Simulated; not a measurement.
Sr2Ga2O5

```xyz
9
Lattice="3.9004 0.0000 0.0000 0.0000 3.9004 0.0000 0.0000 0.0000 7.8267" Properties=species:S:1:pos:R:3 pbc="T T T"
Sr    0.0000    0.0000    0.0000
Sr    0.0000    0.0000    3.9134
Ga    1.9502    1.9502    2.0326
Ga    1.9502    1.9502    5.7941
O     1.9502    0.0000    1.7020
O     1.9502    0.0000    6.1247
O     1.9502    1.9502    3.9134
O     0.0000    1.9502    1.7020
O     0.0000    1.9502    6.1247
```

Space group P4/mmm; a structure generated by program, which may or may not match a known phase.

Level of theory: DFT PBE, scalar-relativistic, plane waves, PAW.

### What can the converged valence pseudo-density and electron localisation function tell about the bonding?

Ga–O (1.88 Å): ρ is about 0.77 e/Å³ halfway; the ELF peaks at about 0.80 in the valence shell of O, 0.6 Å from its nucleus, and is about 0.35 at the midpoint.
Sr–O (2.76 Å): ρ at the midpoint is about 0.15 e/Å³; the ELF is about 0.05 at the midpoint; an ionic contact with no shared pair.

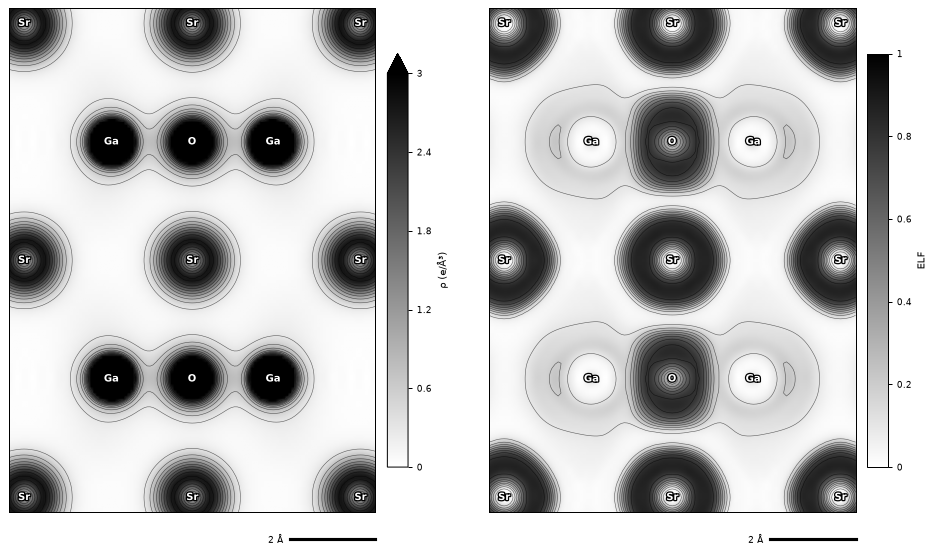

Computed valence pseudo-density and electron localisation function on the (110) plane of the conventional cell, in this order. 

In a PAW calculation such maps are meaningful between the atoms, not at the nuclei.

Timing: the PBE cell relaxation behind this (9 atoms in its input) needed 75 s of wall time on one thread of Intel Xeon Platinum 8488C (Sapphire Rapids), with a peak memory of 0.66 GiB. Command: `dft run input.yaml --threads 1 --pin off --max-ram 2560MiB --backend cpu --events-out ev --progress --plain --runs-dir out`. The host was shared with other jobs. The program was a development build.
